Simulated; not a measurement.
## Electronic structure of MgZn$_{2}$O$_{3}$ in real space

```xyz
6
Lattice="3.2676 0.0000 0.0000 -1.6338 2.8298 0.0000 0.0000 0.0000 7.9645" Properties=species:S:1:pos:R:3 pbc="T T T"
Mg    0.0000    1.8866    2.6319
Zn    0.0000    0.0000    0.0148
Zn    1.6338    0.9433    5.3091
O     0.0000    0.0000    2.0125
O     1.6338    0.9433    7.3072
O     0.0000    1.8866    4.6269
```

Space group P3m1; a structure generated by program, which may or may not match a known phase.

Method: DFT PBE, scalar-relativistic, plane waves, PAW.

The density is the valence pseudo-density of a PAW calculation; it isn't the true density close to the nuclei.

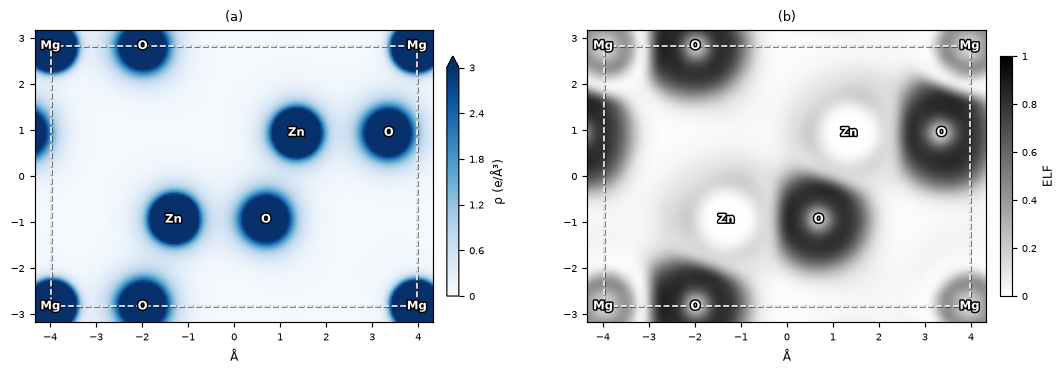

Figure 1. (a) valence electron density; (b) ELF on the (110) plane of the conventional cell.

Describe what can be read from this map.

Answer. The plane passes through Mg, Zn and O nuclei.
Mg–O (1.99 Å): the density is about 0.44 e/Å³ at the midpoint; the ELF peaks at about 0.85 in the valence shell of O, 0.7 Å from its nucleus, and is about 0.35 at the midpoint; a largely ionic contact.
Zn–O (2.00 Å): ρ at the midpoint is about 0.6 e/Å³; the ELF peaks at about 0.80 in the valence shell of O, 0.6 Å from its nucleus, and is about 0.25 at the midpoint: no localised pair shows between them.
Between the atoms the lowest density in this plane is 0.01 e/Å³.

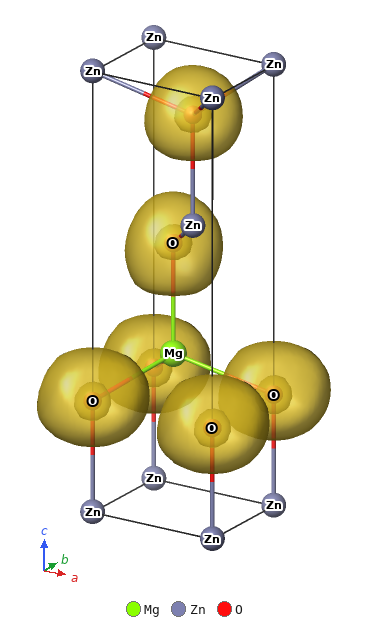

Figure 2. Isosurface of the electron localisation function at 0.65 (yellow), seen slightly off an axis. Only the valence region is drawn (cores and ρ < 0.01 e/Å³ removed). Sticks mark near contacts.

What do the ELF domains correspond to?

Answer. The ELF exceeds this value in three regions wrapped around O (the valence shell of each), counted in one cell of 6 atoms. Any copies at cell faces, edges or corners count once.

Does the calculation give a band gap?

Answer. It is gapped, with a Kohn–Sham gap of 1.2 eV on the k-point mesh, an upper bound to the gap of this method.

Time and hardware: the PBE cell relaxation behind this (6 atoms in its input) took 8.9 s of wall time on 4 threads of Arm Neoverse V2, with a peak memory of 0.45 GiB. The command was `dft run input.yaml --threads 4 --pin off --max-ram 8192MiB --backend cpu --events-out ev --progress --plain --runs-dir out`. The host was shared, so the time is rough. The program was a development build.
